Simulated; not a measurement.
# WS₂: single-point calculation (part 3 of 3)

Continued. System: WS₂ (P-3m1, 3 atoms in the cell). Method: DFT r2SCAN, scalar-relativistic, plane waves, PAW, spin-polarised; cutoff 500 eV, 6×6×4 k-mesh, Gaussian smearing of 0.05 eV, collinear spins. The structure was built on a prototype by a generator; it need not be a known phase. It belongs to a series of runs on one base structure; here: random orbitals: harmonics, high filling.

Geometry of the input (Å; fractional positions):
```
3.5782  0.0000  0.0000
-1.7891  3.0988  0.0000
0.0000  0.0000  5.7724
W  0.0000  0.0000  0.0000
S  0.3333  0.6667  0.2520
S  0.6667  0.3333  0.7480
```

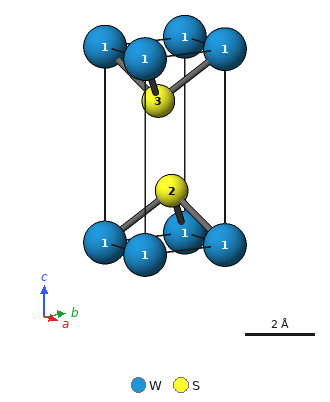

**Figure 1.** The input geometry (ball-and-stick view of the cell of the calculation, seen slightly off an axis; atoms are numbered from 1 in the order of the input).

### What the program printed, continued
```
SCF iter  48: F=-12209.989458 eV  HF=-12209.989458 eV  |F-HF|=2.27e-8  |Δ(HF+E_count)|=   4.24e-6  Δρ=6.57e-6 (↑6.57e-6 ↓6.01e-6)  dr2=2.76e-8  dr2_τ=2.53e-9  dr2_m=1.54e-8  M=0.057 μB ∫|m|=0.119 μB  ethr=2.80e-11  ⟨swp⟩=7.7  Hψ=12801  notcnv=0
SCF iter  49: F=-12209.989458 eV  HF=-12209.989458 eV  |F-HF|=3.58e-9  |Δ(HF+E_count)|=   1.19e-7  Δρ=1.32e-6 (↑1.32e-6 ↓1.24e-6)  dr2=5.43e-9  dr2_τ=9.85e-11  dr2_m=1.50e-10  M=0.058 μB ∫|m|=0.120 μB  ethr=2.80e-11  ⟨swp⟩=5.9  Hψ=10480  notcnv=0
SCF iter  50: F=-12209.989458 eV  HF=-12209.989458 eV  |F-HF|=1.37e-9  |Δ(HF+E_count)|=  8.46e-10  Δρ=4.95e-7 (↑4.95e-7 ↓4.39e-7)  dr2=1.62e-9  dr2_τ=1.24e-11  dr2_m=3.92e-11  M=0.058 μB ∫|m|=0.120 μB  ethr=2.09e-11  ⟨swp⟩=5.8  Hψ=9103  notcnv=0
SCF iter  51: F=-12209.989458 eV  HF=-12209.989458 eV  |F-HF|=7.28e-12  |Δ(HF+E_count)|=  7.64e-11  Δρ=1.67e-7 (↑1.27e-7 ↓1.67e-7)  dr2=3.36e-11  dr2_τ=1.62e-12  dr2_m=7.89e-12  M=0.058 μB ∫|m|=0.120 μB  ethr=6.24e-12  ⟨swp⟩=5.2  Hψ=8460  notcnv=0
SCF iter  52: F=-12209.989458 eV  HF=-12209.989458 eV  |F-HF|=5.46e-12  |Δ(HF+E_count)|=    0.00e0  Δρ=1.67e-7 (↑1.27e-7 ↓1.67e-7)  dr2=3.36e-11  dr2_τ=1.62e-12  dr2_m=7.89e-12  M=0.058 μB ∫|m|=0.120 μB  ethr=1.00e-12  ⟨swp⟩=4.9  Hψ=8496  notcnv=0
WARN: hamiltonian.hubbard: on 2 of 2 specified blocks the occupation matrix of this SCF's result fails the test of the specified filling. At site 0 ↑ (sites count from 0 in the list of atoms of the cell that this SCF solves) the least filled combination of the orbitals specified full has occupation 0.488, and the fullest combination of the orbitals specified empty has occupation 0.495; the filling counts as kept where the first is at least 0.75 and exceeds the second by more than 0.25. The same holds at site 0 ↓. The state of this SCF's result may not hold the specified filling, though these bounds can also misjudge a state that does. This warning does not say which state is lower in energy, or whether the specified filling is a self-consistent state at all; see hamiltonian.hubbard.sites[].starting_ns, Limitations, and scf.initial_density.shell_occupations in the input reference
SCF 1 converged in 52 iterations: F = -12209.989458 eV  dr2 = 3.36e-11
  greatest PAW one-centre occupation: 0.999 electrons in one spin orbital (limit 2), on the W atom at site 0 (counted from 0), in its partial waves of l = 0
SCF converged after 52 iterations
Magnetization: 0.0575 μB (13.0288 up, 12.9712 down)
Absolute magnetization: 0.1242 μB (∫|ρ↑−ρ↓|, with the PAW one-centre terms)
Spin contamination: 0.0064 ħ² per cell (⟨S²⟩ above its minimum at these occupations)
Per-site moments (μB) at R_I (Å): [(0.0468143546916939, 1.0422319882643254), (-0.004737163831710079, 1.0422319882643254), (-0.004737163831710108, 1.0422319882643254)]
Free energy (F): -12209.989458 eV
Harris-Foulkes:  -12209.989458 eV  (|F-HF|=5.46e-12)
Internal energy: -12209.989046 eV  (E = F + TS)
E sigma→0 (E₀):  -12209.989252 eV
Entropy (-TS):   -0.000412 eV (-0.137 meV/atom)
Fermi energy:    8.879203 eV
--- Per-component energies (eV) ---
  E_band       = -272.202811
  E_kinetic    = 653.691822
  E_local      = -1677.785299  (includes V_loc(G=0)·N_el)
  E_nonlocal   = 58.008515
  E_hartree    = 628.527265
  E_xc         = -427.776450
  E_vxc        = -442.108349  (∫ρ·V_xc dr)
  E_paw        = -9811.664065  (= ΣΔE_a)
  E_vpaw       = -143.032852  (= ΣTr[D̂ρ^β])
  E_aug_tail   = -0.000046  (compensation charges beyond the density's cutoff)
  E_vtau       = 21.968697  (kinetic-family band-sum trace: ∫τ·v_τ [+ j·A + Jᵃ·Aᵃ] dr)
  E_ewald      = -1632.183307
  E_core_change = -0.807482  (= ΣΔE_core)
  E_smearing   = -0.000412  (= −TS)
  E_closure    = 0.000000  (closes the sum)
  Σ components = -12209.989458   (vs F -12209.989458, Δ=0.00e0)
--- Specified on-site occupations, and those of the state reported ---
  electrons in the specified blocks: 2.1000 specified, 4.6471 found
  site 0 (l=d) ↓: largest change of an orbital's occupation 0.4949; electrons 0.1000 specified, 2.2893 found; spectral distance 0.9848
  site 0 (l=d) ↑: largest change of an orbital's occupation 0.4827; electrons 2.0000 specified, 2.3577 found; spectral distance 0.9654
--- Forces (eV/Å), atoms counted from 1 ---
  atom   1  W      0.00000000     0.00000000     0.00000000
  atom   2  S     -0.00000000    -0.00000009    -1.12401664
  atom   3  S      0.00000000     0.00000009     1.12401664
  max |Σ_I F_I| component: 1.32e-23 eV/Å
--- Stress (GPa, compression-positive) ---
      -19.519075       0.000000       0.000000
        0.000000     -19.519076       0.000000
        0.000000       0.000000      -7.454581
  P = ⅓ Tr σ = -15.4976 GPa (-154.976 kbar)
--- Band table (eV; the first three rows and the last of 94) ---
  k-point 0 ↑: bands = ["-68.2011", "-31.7618", "-31.7618", "-31.5721", "-6.2662", "-4.4056", "2.3639", "4.2323", "4.2323", "7.6424", "7.6424", "7.8069", "8.1036", "8.1036", "8.7996", "12.0410", "12.0410", "13.8539"]
  k-point 1 ↑: bands = ["-68.2011", "-31.7618", "-31.7618", "-31.5721", "-6.1404", "-4.6372", "2.8794", "4.2509", "4.2509", "6.7205", "7.5549", "7.5549", "8.0909", "8.0909", "9.1516", "12.2452", "12.2452", "14.2693"]
  k-point 2 ↑: bands = ["-68.2011", "-31.7618", "-31.7618", "-31.5721", "-5.9706", "-4.9057", "3.6425", "4.2699", "4.2699", "5.6422", "7.4720", "7.4720", "8.0768", "8.0768", "9.2819", "12.4599", "12.4599", "14.5755"]
  k-point 46 ↓: bands = ["-68.1656", "-31.8326", "-31.7850", "-31.4407", "-4.6933", "-4.6104", "2.8085", "3.7651", "4.5351", "4.9434", "5.1910", "5.8773", "8.7973", "9.4440", "9.8582", "11.9301", "13.1121", "14.7878"]
Occupation matrices written to [file]
--- Löwdin populations: 3 sites ---
  site symbol       q [e]    m [muB]
     0      W     13.2791     0.0707
     1      S      6.2597    -0.0073
     2      S      6.2597    -0.0073
  spilling = 0.007755 (of n_electrons = 26.000000)
--- Occupation matrices: 1 shell (run DFT+U table (all-electron-ortho-atomic); ε = 2.00e-2, provisional) ---
  W0 d_5D: site group D3d (-3m)
  W0 d_5D up     Tr n = 2.3577  λ = 0.409 0.409 0.495 0.495 0.548  [2× x2-y2 0.46 (Eg 0.63) Eg(1.00) | 2× yz 0.46 (T2g 0.63) Eg(1.00) | z2 1.00 (T2g 1.00) A1g(1.00)]
  W0 d_5D dn     Tr n = 2.2893  λ = 0.412 0.412 0.435 0.515 0.515  [2× xy 0.42 (Eg 0.73) Eg(1.00) | z2 1.00 (T2g 1.00) A1g(1.00) | 2× xz 0.42 (T2g 0.73) Eg(1.00)]
  specified occupation → W0 d_5D up: matrix, ‖Δ‖_F = 0.9727, Tr Δ = -0.3577, displaced = 1.0832, d_λ = 0.9654; orbital distance = 0.7656
  specified occupation → W0 d_5D dn: matrix, ‖Δ‖_F = 0.9848, Tr Δ = -2.1893, displaced = 1.0947, d_λ = 0.9848; orbital distance = 0.0000
  Tr n, λ and their labels are of the run-group-symmetrised matrices; stabiliser: 12 of 24 elements of G0×{1,Θ} (closed), max defect 6.0e-7 at τ = 4.2e-3
```

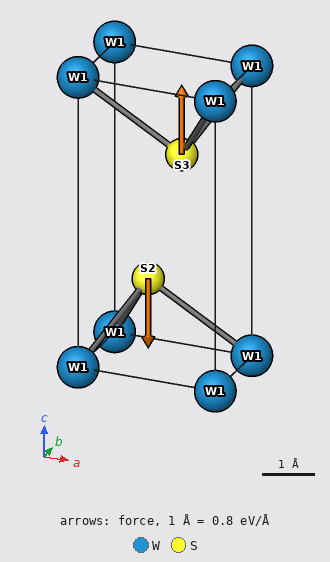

**Figure 2.** Forces on the atoms as orange arrows (ball-and-stick view of the cell of the calculation, seen slightly off an axis; atoms are numbered from 1 in the order of the input). The largest act on S2, S3 (1.12 eV/Å). The geometry is not a stationary point of this energy.

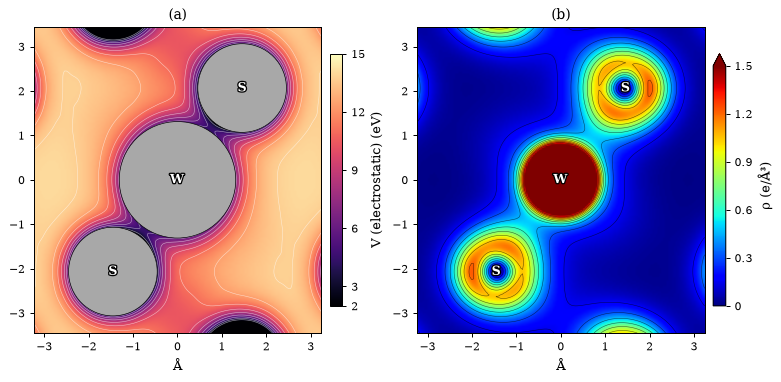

**Figure 3.** (a) electrostatic potential (local pseudopotential plus Hartree) felt by an electron; (b) valence charge density (pseudo) on the (110) plane of the conventional cell. Grey discs, where drawn, cover atomic cores. The section cuts through W and S sites. W–S (2.53 Å): ρ at the midpoint is about 0.5 e/Å³. Away from the nuclei the density in this plane falls to 0.01 e/Å³ at its lowest. Outside the cores the potential energy rises away from the atoms and is highest about 2.5 Å from the nearest atoms; outside the discs it spans about 12 eV, and its zero is arbitrary. The fields are those of the smooth PAW valence density.

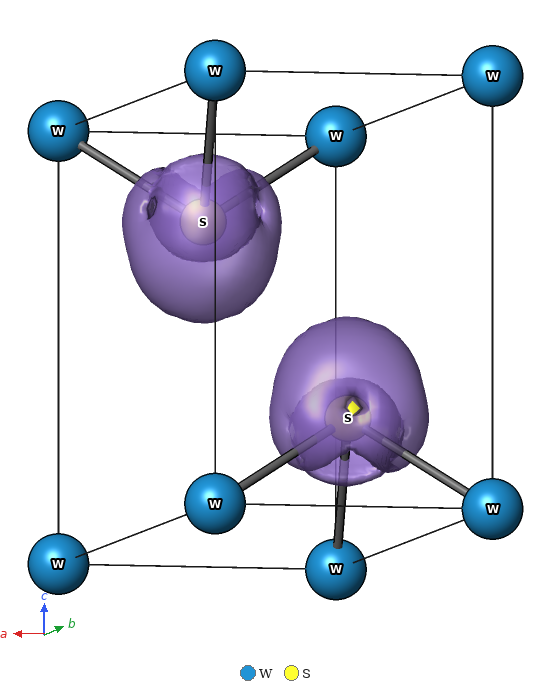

**Figure 4.** Isosurface of the ELF at 0.8 (purple), seen at an oblique angle. Core shells and regions of very low density are left out. Sticks mark near contacts. The outline is the cell set on symmetry axes. Values along some short contacts: W–S (2.53 Å): the ELF is about 0.45 at the midpoint.

### Key numbers

| quantity | value |
| --- | --- |
| outcome | converged |
| space group (tolerance 0.01 Å) | P-3m1 (164) |
| electrons treated | 26 |
| free energy | −12209.9895 eV |
| Fermi energy | 8.879 eV |
| gap on the k-point mesh | none (metallic) |
| net moment of the cell | 0.06 μB |
| integrated absolute moment | 0.12 μB |
| pressure | −15.50 GPa |
| largest force (length of the vector) | 1.124 eV/Å |
| wall time | 1.8 min (CPU time 6.9 min) |
| peak memory | 0.71 GiB |

### Remarks

Warnings of the run: the typed occupations were not kept; the occupation matrices lower the symmetry. Spin–orbit coupling is left out, which matters for W.

Hardware used: 4 threads of Arm Neoverse N1. The host was shared with other jobs. The program was a development build.
